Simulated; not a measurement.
System: I₂O₅, space group Pn-3m (No. 224) (one of a set of cubic test structures, which need not be the stable phase).

How it was computed, with a development build: equation of state of a cubic crystal from periodic Kohn-Sham density functional theory without spin, third-order Birch-Murnaghan fit to the free energies; pressure corrected for the finite basis. Level: PBE.

- structure type: cubic X2O5
- atoms in cell: 14
- space group number: 224
- lattice centring: simple cubic
- k mesh: 10×10×10
- occupation method: Fermi–Dirac
- occupation width: 0.06123 eV
- wave cutoff: 700 eV
- datasets: hard PAW
- density tolerance: 1e−09 eV
- bands: 78
- density cutoff ratio: 4
- search for lower states: default

Predict the energy above the lowest point and pressure against volume. The volume takes the values 10.94, 11.18, 11.41, 11.64, 11.88, 12.11, 12.34 Å³/atom.

A third-order Birch–Murnaghan fit gives V0 = 11.64 Å³/atom, B0 = 132 GPa and B′ = 4.9. The energy above the lowest point is 19.4 meV/atom at volume 10.94 Å³/atom and 15.4 meV/atom at 12.34 Å³/atom; the lowest computed point is at volume 11.64 Å³/atom (0.0 meV/atom), and no other minimum shows. The pressure falls from 9.5 GPa at volume 10.94 Å³/atom to −6.7 GPa at 12.34 Å³/atom, and changes sign near 11.64 Å³/atom.

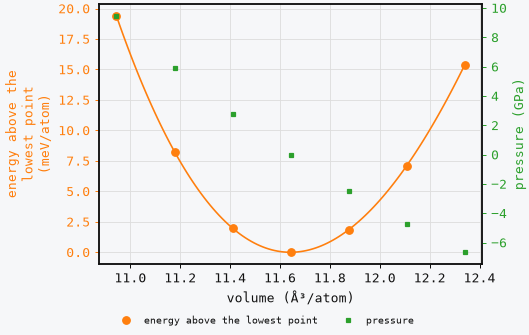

Caveats: cubic model structure, not the ambient form; modest k-mesh, values are not fully converged in k.
